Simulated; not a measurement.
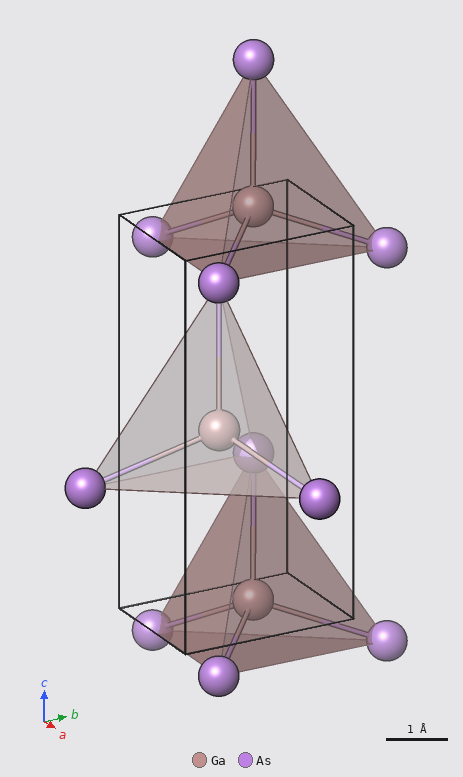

We look at a polyhedral model of the crystal slightly off an axis. Thin lines show the unit cell, with boundary atoms drawn in all their periodic places. Some neighbours outside the box are added.

GaAs, a = 3.995 Å, b = 4.038 Å, c = 6.585 Å, α = 90.00°, β = 90.00°, γ = 121.07°. Strictly the space group is P2_1 (No. 4, within 0.01 Å). It is a distorted form of a primitive hexagonal structure, space group P6_3mc (No. 186) within 0.25 Å: wurtzite. Starting structure: a structure type filled with these elements by a generator (whether the compound takes this form wasn't checked). The cell was then strained or its atoms displaced on purpose. It went into a calculation with the program.

This one geometry was computed with an electronic-structure code (DFT, plane waves, PAW) at three levels of theory: r2SCAN, HSE06 and PBE. It was relaxed with r2SCAN and then strained.

> Which level gives the highest pressure at this volume, and what does that say about its equilibrium volume?

Highest: PBE (2.8 GPa), which points to the largest equilibrium volume. Lowest, with the smallest volume: r2SCAN (0.0 GPa). Levels within 0.5 GPa of each other can't be told apart.

> How does the band gap change with the level of theory?

PBE: a gap of 0.38 eV, direct; r2SCAN: a gap of 0.88 eV, direct; HSE06: a gap of 1.27 eV, direct.

> Collect the results in a table.

| level | cutoff (eV) | k-mesh of the run's cell | gap (eV) | pressure (GPa) |
| --- | --- | --- | --- | --- |
| r2SCAN | 500 | 12×12×4 | 0.88 | 0.0 |
| HSE06 | 420 | 6×6×4 | 1.27 | 0.6 |
| PBE | 420 | 12×12×4 | 0.38 | 2.8 |

Gaps are taken on the k-mesh, the band path or extra points of each run.

Wall-clock times with 4 atoms in the input: PBE single point, 19 s; r2SCAN single point, 47 s; HSE06 single point, 2.9 min. They ran on 4 threads of Arm Neoverse V1. Launch command: `dft run input.yaml --threads 4 --pin off --max-ram 4608MiB --backend cpu --events-out ev --progress --plain --runs-dir out`. The times give a sense of scale, and aren't a controlled comparison. The hosts were shared, and the program was a development build.
